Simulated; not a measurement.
B9SeN9: nudged elastic band (part 1 of 2)

- system: B9SeN9 (slab, 19 atoms in the cell)
- method: DFT PBEsol, scalar-relativistic, plane waves, PAW, no spin polarisation

The run did not end well. One setting was made poor on purpose. It belongs to a series of runs on one base structure; here: band between the two ends.

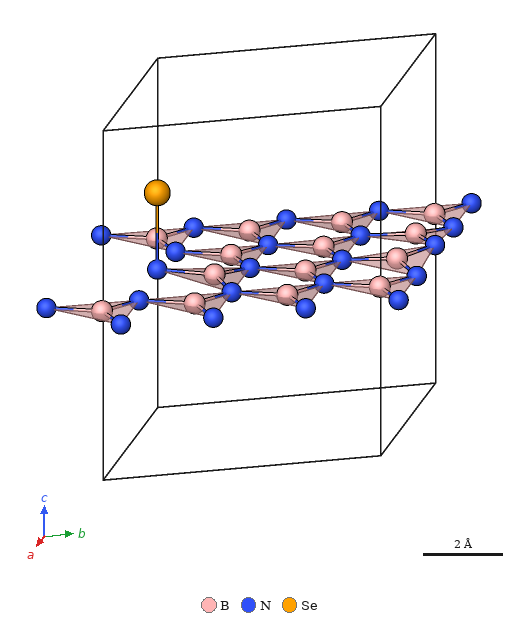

Figure 1. The structure as given in the input (polyhedral view of the cell of the calculation, with the vacuum cut short, seen slightly off an axis; polyhedra are completed across the faces of the cell).

**The input**
```yaml
crystal:
  lattice:
    - [7.53, 0.0, 0.0]
    - [-3.765, 6.521171, 0.0]
    - [0.0, 0.0, 12.0]
  atoms:
    - { symbol: B, position: [0.00280319, -0.00311492, 0.08020428] }
    - { symbol: "N", position: [0.22444702, 0.10843629, 0.0802547] }
    - { symbol: B, position: [0.00323856, 0.3305484, 0.0794854] }
    - { symbol: "N", position: [0.22510302, 0.44148176, 0.07734571] }
    - { symbol: B, position: [0.00280429, 0.6637811, 0.0801738] }
    - { symbol: "N", position: [0.22444756, 0.77387159, 0.08023503] }
    - { symbol: B, position: [0.32981342, -0.00616391, 0.08994305] }
    - { symbol: "N", position: [0.55843331, 0.10815222, 0.0947532] }
    - { symbol: B, position: [0.33603541, 0.33054927, 0.0794886] }
    - { symbol: "N", position: [0.55814884, 0.44213797, 0.08025283] }
    - { symbol: B, position: [0.33603647, 0.66334644, 0.07948498] }
    - { symbol: "N", position: [0.558145, 0.77386745, 0.0802797] }
    - { symbol: B, position: [0.6727446, -0.0061599, 0.08998608] }
    - { symbol: "N", position: [0.89271762, 0.10843995, 0.08028096] }
    - { symbol: B, position: [0.67274922, 0.33677232, 0.08994052] }
    - { symbol: "N", position: [0.89271341, 0.44213765, 0.08023433] }
    - { symbol: B, position: [0.66970007, 0.66378201, 0.08020306] }
    - { symbol: "N", position: [0.89176949, 0.77481542, 0.0812117] }
    - { symbol: Se, position: [0.55849439, 0.10808289, 0.26374147] }
basis:
  ecutwfc: 420.0
kpoints:
  mp_grid: { grid: [2, 2, 1] }
hamiltonian:
  xc: pbesol
scf:
  occupations: { method: fermi_dirac, width: 0.05 }
  lower_state_search: "off"
  max_iter: 81
neb:
  images: 3
  f_tol: 0.05
  max_iterations: 6
  order_check: false
  final_atoms:
    - { symbol: B, position: [0.00303341, -0.00288464, 0.08020306] }
    - { symbol: "N", position: [0.22510283, 0.10814877, 0.0812117] }
    - { symbol: B, position: [0.00607794, 0.32717345, 0.08998608] }
    - { symbol: "N", position: [0.22605096, 0.4417733, 0.08028096] }
    - { symbol: B, position: [0.00608256, 0.67010567, 0.08994052] }
    - { symbol: "N", position: [0.22604675, 0.775471, 0.08023433] }
    - { symbol: B, position: [0.33613763, -0.00288555, 0.0801738] }
    - { symbol: "N", position: [0.5577809, 0.10720494, 0.08023503] }
    - { symbol: B, position: [0.33613653, 0.33021843, 0.08020428] }
    - { symbol: "N", position: [0.55778036, 0.44176964, 0.0802547] }
    - { symbol: B, position: [0.3365719, 0.66388175, 0.0794854] }
    - { symbol: "N", position: [0.55843636, 0.77481511, 0.07734571] }
    - { symbol: B, position: [0.66936981, -0.00332021, 0.07948498] }
    - { symbol: "N", position: [0.89147834, 0.1072008, 0.0802797] }
    - { symbol: B, position: [0.66314676, 0.32716944, 0.08994305] }
    - { symbol: "N", position: [0.89176665, 0.44148557, 0.0947532] }
    - { symbol: B, position: [0.66936875, 0.66388262, 0.0794886] }
    - { symbol: "N", position: [0.89148218, 0.77547132, 0.08025283] }
    - { symbol: Se, position: [0.89182773, 0.44141624, 0.26374147] }
```

Machine: 1 thread of Arm Neoverse V1, 24 GiB of memory available, shared host.

Command:
```bash
dft run input.yaml --threads 1 --pin off --max-ram 3072MiB --backend cpu --events-out ev --progress --plain --runs-dir out
```

**Log**
```
Warning: neb: disabling space-group detection — the band's intermediate images generally break the endpoint symmetry, so no spatial operation reduces the k-mesh or symmetrises the density, except that a semilocal band can use its path's symmetry ahead of convergence; time reversal is kept, so that k and −k are solved as one point where they differ and the mesh holds both, and exact exchange and, on two spinor components, a DFT+U term hold to it where the run has them: on two components no moment then forms, and a state that bears one, which a typed moment (crystal.atoms[].spin; refused beside efield: under a hybrid functional) reaches, can lie lower, under hf by electronvolts; crystal.symmetry.detect: false (a key that needs symmetry detection or time reversal refuses this as the deck is read) with time_reversal: false beside it drops time reversal too
Engine: dft, aarch64-unknown-linux-gnu
Pseudopotentials: kind: paw
Pseudopotential: B, paw, valence charge 3, recommended cutoff 420 eV (normal), B.paw
Pseudopotential: N, paw, valence charge 5, recommended cutoff 420 eV (normal), N.paw
Pseudopotential: Se, paw, valence charge 16, recommended cutoff 420 eV (normal), Se.paw
Functional definition: PBEsol
  exchange = pbesol_x
  correlation = pbesol_c
NEB image 0
Crystal: 19 atoms, lattice volume = 589.253 Å³
Basis set: ecut = 420 eV, 11561 PW (Γ), exchange–correlation on 108×108×162 points (8 copies of the dense FFT grid, shifted against one another)
Bands: 63, of which v1, the nominal top of the filled ones, is band 44 counted from 1 (43 counted from 0)
Symmetry: 1 space group operations
k-points: 4
Non-local potential: B, projectors of the file, l = 0: 2, l = 1: 2, l = 2: 1
Non-local potential: N, projectors of the file, l = 0: 2, l = 1: 2, l = 2: 1
Non-local potential: Se, projectors of the file, l = 0: 2, l = 1: 2, l = 2: 3, l = 3: 1
PAW form: soft (Blöchl's): semilocal exchange-correlation on the pseudo side does not see the compensation charge
PAW frozen core: B, regenerated for the run's functional, and the local potential with it (the file was generated under x = pbe(κ = 0.804, μ = 0.2195149727645171), c = pbe(β = 0.06672455060314922))
PAW frozen core: N, regenerated for the run's functional, and the local potential with it (the file was generated under x = pbe(κ = 0.804, μ = 0.2195149727645171), c = pbe(β = 0.06672455060314922))
PAW frozen core: Se, regenerated for the run's functional, and the local potential with it (the file was generated under x = pbe(κ = 0.804, μ = 0.2195149727645171), c = pbe(β = 0.06672455060314922))
PAW one-centre angular grid: B, 110 points (default); XC on 64 Gauss nodes
PAW one-centre angular grid: N, 110 points (default); XC on 64 Gauss nodes
PAW one-centre angular grid: Se, 590 points (default); XC on 64 Gauss nodes
Initial density: superposition of atomic densities (neutral atoms: chi_scale 0, normalization atom), corrected by the library's trained network
Initial wavefunctions: pseudopotential atomic-orbital guess
Functional: x = pbesol(κ = 0.804, μ = 0.12345679012345678), c = pbesol(β = 0.046)
SCF iter   1: F=—  HF=-10226.024859 eV  |F-HF|=—  |Δ(HF+E_count)|=         —  Δρ=7.75e-3  dr2=6.75e-1  ethr=1.77e-3  ⟨swp⟩=9.8  Hψ=1434  notcnv=0  defer=39
preconditioner: auto → Resta (q_TF=auto, 1.987 Å⁻¹)  ε∞=2.0  [insulator: Δε(μ)=2.622 eV  Ē_g=13.735 eV  σ=0.050 eV  W_gap=1.00  n_scr=84 (ndim 8)  ℏωp=13.5 eV  f_vac=0.640  D(μ)=0.00/eV (n_scr^D=0)  ε∞_Penn≈2.0  vacuum switching on, ρ_ref=1.4e-2 e/Å³]
SCF iter   2: F=—  HF=-10225.885618 eV  |F-HF|=—  |Δ(HF+E_count)|=   1.39e-1  Δρ=3.42e-3  dr2=8.75e-2  ethr=7.67e-4  ⟨swp⟩=3.0  Hψ=462  notcnv=0  defer=46
SCF iter   3: F=—  HF=-10225.868938 eV  |F-HF|=—  |Δ(HF+E_count)|=   1.67e-2  Δρ=9.81e-4  dr2=5.43e-3  ethr=9.94e-5  ⟨swp⟩=2.0  Hψ=451  notcnv=0  defer=46
SCF iter   4: F=—  HF=-10225.870319 eV  |F-HF|=—  |Δ(HF+E_count)|=   1.38e-3  Δρ=3.66e-4  dr2=6.91e-4  ethr=6.17e-6  ⟨swp⟩=2.0  Hψ=412  notcnv=0  defer=46
SCF iter   5: F=—  HF=-10225.870651 eV  |F-HF|=—  |Δ(HF+E_count)|=   3.31e-4  Δρ=1.03e-4  dr2=4.64e-5  ethr=7.85e-7  ⟨swp⟩=2.0  Hψ=364  notcnv=0  defer=46
SCF iter   6: F=—  HF=-10225.870754 eV  |F-HF|=—  |Δ(HF+E_count)|=   1.04e-4  Δρ=1.97e-5  dr2=1.96e-6  ethr=5.27e-8  ⟨swp⟩=2.0  Hψ=458  notcnv=0  defer=46
SCF iter   7: F=—  HF=-10225.870756 eV  |F-HF|=—  |Δ(HF+E_count)|=   2.24e-6  Δρ=9.00e-6  dr2=4.41e-7  ethr=2.23e-9  ⟨swp⟩=2.0  Hψ=382  notcnv=0  defer=46
SCF iter   8: F=-10225.870757 eV  HF=-10225.870757 eV  |F-HF|=1.20e-7  |Δ(HF+E_count)|=   3.82e-7  Δρ=2.56e-6  dr2=3.30e-8  ethr=1.14e-10  ⟨swp⟩=5.0  Hψ=888  notcnv=0
SCF 1 converged in 8 iterations: F = -10225.870757 eV  dr2 = 3.30e-8
  greatest PAW one-centre occupation: 1.000 electrons in one spin orbital (limit 2), on the Se atom at site 18 (counted from 0), in its partial waves of l = 2
NSCF: frozen V_eff on 4 k-points
NEB image 4
SCF iter   1: F=—  HF=-10226.026430 eV  |F-HF|=—  |Δ(HF+E_count)|=         —  Δρ=7.75e-3  dr2=6.75e-1  ethr=1.77e-3  ⟨swp⟩=9.0  Hψ=1439  notcnv=0  defer=38
preconditioner: auto → Resta (q_TF=auto, 1.987 Å⁻¹)  ε∞=2.0  [insulator: Δε(μ)=2.622 eV  Ē_g=13.746 eV  σ=0.050 eV  W_gap=1.00  n_scr=84 (ndim 8)  ℏωp=13.5 eV  f_vac=0.640  D(μ)=0.00/eV (n_scr^D=0)  ε∞_Penn≈2.0  vacuum switching on, ρ_ref=1.4e-2 e/Å³]
SCF iter   2: F=—  HF=-10225.885747 eV  |F-HF|=—  |Δ(HF+E_count)|=   1.41e-1  Δρ=3.42e-3  dr2=8.77e-2  ethr=7.67e-4  ⟨swp⟩=3.0  Hψ=468  notcnv=0  defer=46
SCF iter   3: F=—  HF=-10225.868948 eV  |F-HF|=—  |Δ(HF+E_count)|=   1.68e-2  Δρ=9.77e-4  dr2=5.42e-3  ethr=9.97e-5  ⟨swp⟩=2.0  Hψ=442  notcnv=0  defer=46
SCF iter   4: F=—  HF=-10225.870325 eV  |F-HF|=—  |Δ(HF+E_count)|=   1.38e-3  Δρ=3.63e-4  dr2=6.83e-4  ethr=6.15e-6  ⟨swp⟩=2.0  Hψ=412  notcnv=0  defer=46
SCF iter   5: F=—  HF=-10225.870646 eV  |F-HF|=—  |Δ(HF+E_count)|=   3.21e-4  Δρ=1.03e-4  dr2=4.65e-5  ethr=7.77e-7  ⟨swp⟩=2.0  Hψ=364  notcnv=0  defer=46
SCF iter   6: F=—  HF=-10225.870754 eV  |F-HF|=—  |Δ(HF+E_count)|=   1.08e-4  Δρ=1.98e-5  dr2=2.00e-6  ethr=5.28e-8  ⟨swp⟩=2.0  Hψ=458  notcnv=0  defer=46
SCF iter   7: F=—  HF=-10225.870756 eV  |F-HF|=—  |Δ(HF+E_count)|=   2.18e-6  Δρ=9.19e-6  dr2=4.65e-7  ethr=2.27e-9  ⟨swp⟩=2.0  Hψ=382  notcnv=0  defer=46
SCF iter   8: F=-10225.870757 eV  HF=-10225.870757 eV  |F-HF|=1.27e-7  |Δ(HF+E_count)|=   3.64e-7  Δρ=2.57e-6  dr2=3.32e-8  ethr=1.14e-10  ⟨swp⟩=3.0  Hψ=966  notcnv=0
SCF 2 converged in 8 iterations: F = -10225.870757 eV  dr2 = 3.32e-8
NSCF: frozen V_eff on 4 k-points
NEB end point (image 0): max|allowed force component| = 7.047e-3 eV/Å (the criterion of neb.relax_end_points is 1.000e-2)
NEB end point (image 4): max|allowed force component| = 7.041e-3 eV/Å (the criterion of neb.relax_end_points is 1.000e-2)
NEB image 1
SCF iter   1: F=—  HF=-10225.583942 eV  |F-HF|=—  |Δ(HF+E_count)|=         —  Δρ=8.87e-3  dr2=8.55e-1  ethr=1.77e-3  ⟨swp⟩=9.0  Hψ=1369  notcnv=0  defer=45
preconditioner: auto → Resta (q_TF=auto, 1.987 Å⁻¹)  ε∞=2.0  [insulator: Δε(μ)=1.528 eV  Ē_g=13.700 eV  σ=0.050 eV  W_gap=1.00  n_scr=84 (ndim 8)  ℏωp=13.5 eV  f_vac=0.638  D(μ)=0.00/eV (n_scr^D=0)  ε∞_Penn≈2.0  vacuum switching on, ρ_ref=1.4e-2 e/Å³]
SCF iter   2: F=—  HF=-10225.428016 eV  |F-HF|=—  |Δ(HF+E_count)|=   1.56e-1  Δρ=4.71e-3  dr2=1.72e-1  ethr=9.71e-4  ⟨swp⟩=3.0  Hψ=484  notcnv=0  defer=46
SCF iter   3: F=—  HF=-10225.393689 eV  |F-HF|=—  |Δ(HF+E_count)|=   3.43e-2  Δρ=1.27e-3  dr2=9.73e-3  ethr=1.95e-4  ⟨swp⟩=2.8  Hψ=454  notcnv=0  defer=46
[...]
NEB image 2
preconditioner: auto → LDOS  [insulator: Δε(μ)=0.272 eV  Ē_g=13.648 eV  σ=0.050 eV  W_gap=0.87  n_scr=84 (ndim 8)  ℏωp=13.5 eV  f_vac=0.639  D(μ)=2.61/eV (n_scr^D=2)  ε∞_Penn≈2.0  β→1.0]
NEB image 3
preconditioner: auto → Resta (q_TF=auto, 1.987 Å⁻¹)  ε∞=2.0  [insulator: Δε(μ)=1.528 eV  Ē_g=13.688 eV  σ=0.050 eV  W_gap=1.00  n_scr=84 (ndim 8)  ℏωp=13.5 eV  f_vac=0.638  D(μ)=0.00/eV (n_scr^D=0)  ε∞_Penn≈2.0  vacuum switching on, ρ_ref=1.4e-2 e/Å³]
NEB iter   1: max|band force component| = 2.262e0 eV/Å  barrier→ = 1.6012 eV  barrier← = 1.6012 eV  Δτ_max = 0.1965 Å  (47 SCF iters)
NEB image 1
Initial density: handed on by an earlier stage of this run
Initial wavefunctions: those handed on with the density
preconditioner: auto → Resta (q_TF=auto, 1.987 Å⁻¹)  ε∞=2.0  [insulator: Δε(μ)=1.355 eV  Ē_g=13.784 eV  σ=0.050 eV  W_gap=1.00  n_scr=84 (ndim 8)  ℏωp=13.5 eV  f_vac=0.639  D(μ)=0.00/eV (n_scr^D=0)  ε∞_Penn≈2.0  vacuum switching on, ρ_ref=1.4e-2 e/Å³]
NEB image 2
preconditioner: auto → LDOS  [metal: Δε(μ)=0.010 eV  Ē_g=13.710 eV  σ=0.050 eV  W_gap=0.05  n_scr=84 (ndim 8)  ℏωp=13.5 eV  f_vac=0.633  D(μ)=18.97/eV (n_scr^D=134)  β→1.0]
NEB image 3
NEB iter   2: max|band force component| = 5.609e-1 eV/Å  barrier→ = 1.2606 eV  barrier← = 1.2606 eV  Δτ_max = 0.1045 Å  (32 SCF iters)
NEB image 1
preconditioner: auto → Resta (q_TF=auto, 1.987 Å⁻¹)  ε∞=2.0  [insulator: Δε(μ)=1.468 eV  Ē_g=13.797 eV  σ=0.050 eV  W_gap=1.00  n_scr=84 (ndim 8)  ℏωp=13.5 eV  f_vac=0.638  D(μ)=0.00/eV (n_scr^D=0)  ε∞_Penn≈2.0  vacuum switching on, ρ_ref=1.4e-2 e/Å³]
NEB image 2
preconditioner: auto → LDOS  [metal: Δε(μ)=0.054 eV  Ē_g=13.649 eV  σ=0.050 eV  W_gap=0.26  n_scr=84 (ndim 8)  ℏωp=13.5 eV  f_vac=0.633  D(μ)=17.52/eV (n_scr^D=134)  β→1.0]
NEB image 3
NEB iter   3: max|band force component| = 3.835e-1 eV/Å  barrier→ = 1.2214 eV  barrier← = 1.2214 eV  CI = image 2  Δτ_max = 0.0875 Å  (27 SCF iters)
NEB image 1
preconditioner: auto → Resta (q_TF=auto, 1.987 Å⁻¹)  ε∞=2.0  [insulator: Δε(μ)=1.584 eV  Ē_g=13.811 eV  σ=0.050 eV  W_gap=1.00  n_scr=84 (ndim 8)  ℏωp=13.5 eV  f_vac=0.639  D(μ)=0.00/eV (n_scr^D=0)  ε∞_Penn≈2.0  vacuum switching on, ρ_ref=1.4e-2 e/Å³]
NEB image 2
preconditioner: auto → LDOS  [metal: Δε(μ)=0.049 eV  Ē_g=13.635 eV  σ=0.050 eV  W_gap=0.23  n_scr=84 (ndim 8)  ℏωp=13.5 eV  f_vac=0.631  D(μ)=18.72/eV (n_scr^D=134)  β→1.0]
NEB image 3
NEB iter   4: max|band force component| = 1.823e-1 eV/Å  barrier→ = 1.2031 eV  barrier← = 1.2031 eV  CI = image 2  Δτ_max = 0.0718 Å  (31 SCF iters)
NEB image 1
preconditioner: auto → Resta (q_TF=auto, 1.987 Å⁻¹)  ε∞=2.0  [insulator: Δε(μ)=1.621 eV  Ē_g=13.814 eV  σ=0.050 eV  W_gap=1.00  n_scr=84 (ndim 8)  ℏωp=13.5 eV  f_vac=0.639  D(μ)=0.00/eV (n_scr^D=0)  ε∞_Penn≈2.0  vacuum switching on, ρ_ref=1.4e-2 e/Å³]
NEB image 2
preconditioner: auto → LDOS  [metal: Δε(μ)=0.027 eV  Ē_g=13.680 eV  σ=0.050 eV  W_gap=0.13  n_scr=84 (ndim 8)  ℏωp=13.5 eV  f_vac=0.630  D(μ)=19.51/eV (n_scr^D=134)  β→1.0]
NEB image 3
NEB iter   5: max|band force component| = 1.101e-1 eV/Å  barrier→ = 1.1943 eV  barrier← = 1.1943 eV  CI = image 2  Δτ_max = 0.0537 Å  (30 SCF iters)
NEB image 1
preconditioner: auto → Resta (q_TF=auto, 1.987 Å⁻¹)  ε∞=2.0  [insulator: Δε(μ)=1.570 eV  Ē_g=13.802 eV  σ=0.050 eV  W_gap=1.00  n_scr=84 (ndim 8)  ℏωp=13.5 eV  f_vac=0.639  D(μ)=0.00/eV (n_scr^D=0)  ε∞_Penn≈2.0  vacuum switching on, ρ_ref=1.4e-2 e/Å³]
NEB image 2
preconditioner: auto → LDOS  [metal: Δε(μ)=0.033 eV  Ē_g=13.671 eV  σ=0.050 eV  W_gap=0.16  n_scr=84 (ndim 8)  ℏωp=13.5 eV  f_vac=0.628  D(μ)=21.82/eV (n_scr^D=158)  β→1.0]
NEB image 3
[...]
SCF iter   4: F=—  HF=-10225.587495 eV  |F-HF|=—  |Δ(HF+E_count)|=   1.31e-5  Δρ=4.69e-5  dr2=1.59e-5  ethr=7.03e-8  ⟨swp⟩=2.0  Hψ=407  notcnv=0
SCF iter   5: F=—  HF=-10225.587493 eV  |F-HF|=—  |Δ(HF+E_count)|=   1.36e-6  Δρ=1.44e-5  dr2=1.38e-6  ethr=1.80e-8  ⟨swp⟩=2.0  Hψ=380  notcnv=0
SCF iter   6: F=-10225.587493 eV  HF=-10225.587493 eV  |F-HF|=3.13e-9  |Δ(HF+E_count)|=   1.29e-7  Δρ=3.75e-6  dr2=8.72e-8  ethr=1.14e-10  ⟨swp⟩=3.0  Hψ=992  notcnv=0
SCF 20 converged in 6 iterations: F = -10225.587493 eV  dr2 = 8.72e-8
NEB iter   6: max|band force component| = 8.457e-2 eV/Å  barrier→ = 1.1869 eV  barrier← = 1.1869 eV  CI = image 2  Δτ_max = 0.0465 Å  (30 SCF iters)
```

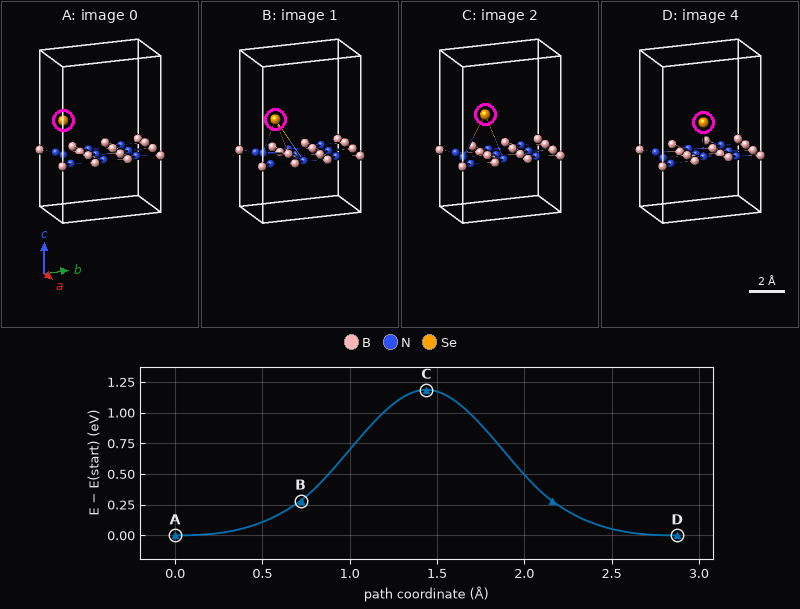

Figure 2. Images of the last band (counted from 0; ball-and-stick, simulation cell, with the vacuum cut short, seen slightly off an axis), with the moving atom and its periodic copies ringed, above the energy along the path; the line is a cubic interpolation that uses the forces. The highest image is number 2, 1.187 eV above the start and 1.187 eV above the end (the climbing image); start and end have the same energy. The path is 2.88 Å long, and Se19 moves most (2.51 Å). The band had not converged after 6 iterations.

Timing: the PBEsol path search behind this (19 atoms in its input) lasted 3.3 min of wall time on one thread of Arm Neoverse V1. The machine was shared with other jobs. The program was a development build.
